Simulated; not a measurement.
Input of the run:

```
crystal:
  lattice:
    - [0.0, 2.2820056624, 2.2820056624]
    - [2.2297477327, 0.0, 2.2820056624]
    - [2.2297477327, 2.2820056624, 0.0]
  atoms:
    - { symbol: Mg, position: [0.0, 0.0, 0.0] }
    - { symbol: O, position: [0.25, 0.25, 0.25] }
kpoints:
  mp_grid: { grid: [6, 6, 6] }
  band_path:
    path:
      - [0.0, 0.0, 0.0]
      - [-0.5, -0.5, 0.0]
      - [-0.375, -0.375, 0.25]
      - [-0.375, 0.0, 0.375]
      - [0.0, 0.0, 0.5]
      - [-0.5, -0.25, 0.25]
    npoints: 1
hamiltonian:
  xc: hse06
scf:
  occupations: { method: fixed }
  n_extra_bands: 4
output:
  forces: true
  stress: true
  eigenvalues: true
```

What does the calculation give for the electronic structure?

There is a gap; over the k points computed it is 5.38 eV (direct among those points). The upper group of valence states starts about 3.3 eV under the valence-band top (which lies at −2.7 eV on this axis), with a gap beneath it; it holds about 6 electrons a cell. Within the window shown, the tallest peak of the filled states lies 0.5 eV under the valence-band top, at about 3.7 states per eV and cell.

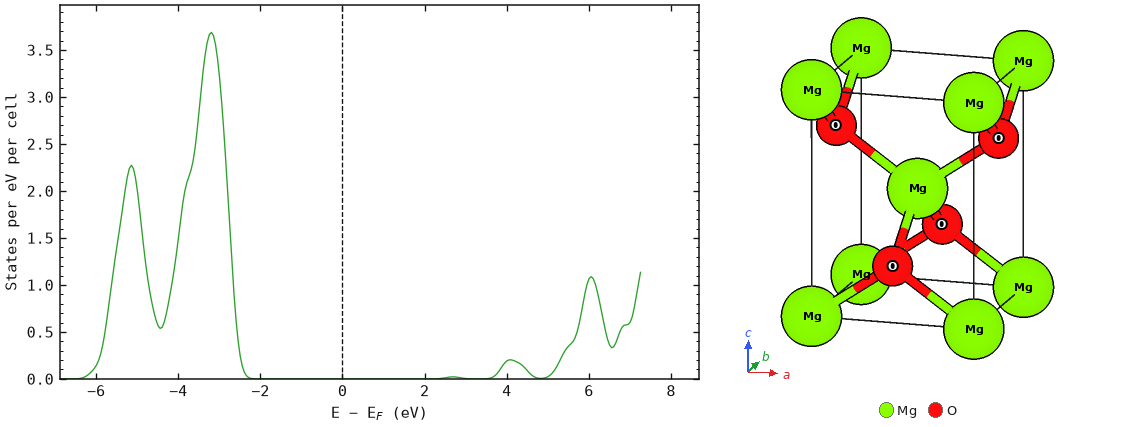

Density of states, beside the structure. Energies are counted from the Fermi level, put mid-gap where there is a gap. The curve is built from the levels of the k mesh with Gaussians 0.4 eV wide, which also blur the band edges.

Cost: the HSE06 single point behind this (2 atoms in its input) took 12 s on 4 threads (processor not recorded). The program was a development build.
